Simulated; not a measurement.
Consider Cu₂SiSe₃.

The calculation's input:

```
crystal:
  lattice:
    - [3.9698834742, -2.9e-09, 0.0]
    - [-1.9849417346, 3.4380199402, 0.0]
    - [0.0, 0.0, 9.244060275]
  atoms:
    - { symbol: Si, position: [0.3333333333, 0.6666666667, 0.6859600388] }
    - { symbol: Cu, position: [0.0, 0.0, 0.9972097882] }
    - { symbol: Cu, position: [0.6666666667, 0.3333333333, 0.3030908673] }
    - { symbol: Se, position: [0.0, 0.0, 0.2532397722] }
    - { symbol: Se, position: [0.6666666667, 0.3333333333, 0.5832268717] }
    - { symbol: Se, position: [0.3333333333, 0.6666666667, 0.9272726618] }
kpoints:
  mp_grid: { grid: [12, 12, 4] }
  band_path:
    path:
      - [0.0, 0.0, 0.0]
      - [0.5, 0.0, 0.0]
      - [0.3333333333, 0.3333333333, 0.0]
      - [0.0, 0.0, 0.5]
      - [0.5, 0.0, 0.5]
      - [0.3333333333, 0.3333333333, 0.5]
    npoints: 1
hamiltonian:
  xc: r2scan
  dispersion: rvv10
scf:
  occupations: { method: fermi_dirac, width: 0.03 }
  n_extra_bands: 5
output:
  forces: true
  stress: true
  eigenvalues: true
  write_density: true
  write_potential: true
  elf: true
  volumetric_format: npy
```

Command:

```sh
dft run input.yaml --threads 2 --pin off --max-ram 2211MiB --backend cpu --events-out ev --progress --plain --runs-dir out
```

Below, planes, directions and counts refer to the conventional cell (a = 3.97 Å, b = 3.97 Å, c = 9.24 Å, α = 90.00°, β = 90.00°, γ = 120.00°).

Space group P3m1; a cell that goes back to a database of computed crystals (as listed there, or changed since), not necessarily the ambient phase; started from the MnCd2Te3-156 prototype, which need not be the ambient phase; computed without spin polarisation.

Method: DFT, r2SCAN+rVV10, plane waves, PAW.

### Predict the valence pseudo-density and electron localisation function between the atoms.

Si–Se (2.23 Å): ρ at the midpoint is about 0.75 e/Å³; the ELF peaks at about 0.85 between the atoms (a shared electron pair).
Cu–Se (2.34 Å): ρ is about 0.55 e/Å³ halfway; the ELF is about 0.50 at the midpoint.
Cu–Se (2.38 Å): ρ at the midpoint is about 0.5 e/Å³; the ELF is about 0.50 at the midpoint.
Si–Se (2.48 Å): ρ is about 0.51 e/Å³ halfway; the ELF peaks at about 0.85 between the atoms; localised, covalent bonding.

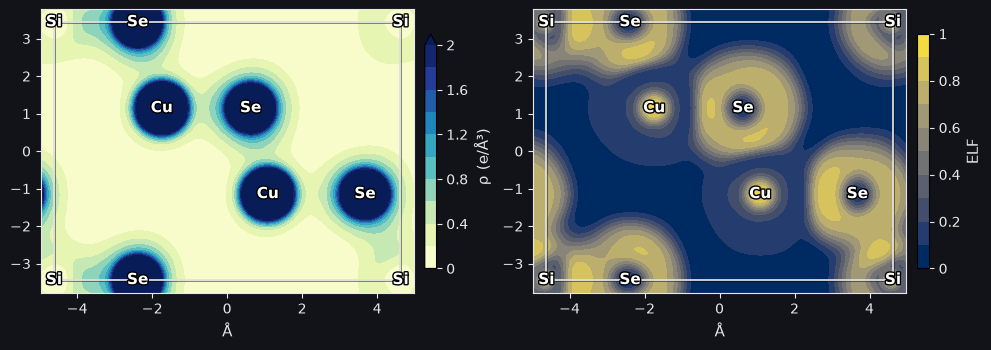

Computed valence pseudo-density and electron localisation function on the (110) plane of the conventional cell, in this order. 

The r2SCAN+rVV10 single point behind this (6 atoms in its input) needed 73 s of wall time on 2 threads of Arm Neoverse V2, with a peak memory of 1 GiB. The host was shared, and the program was a development build.
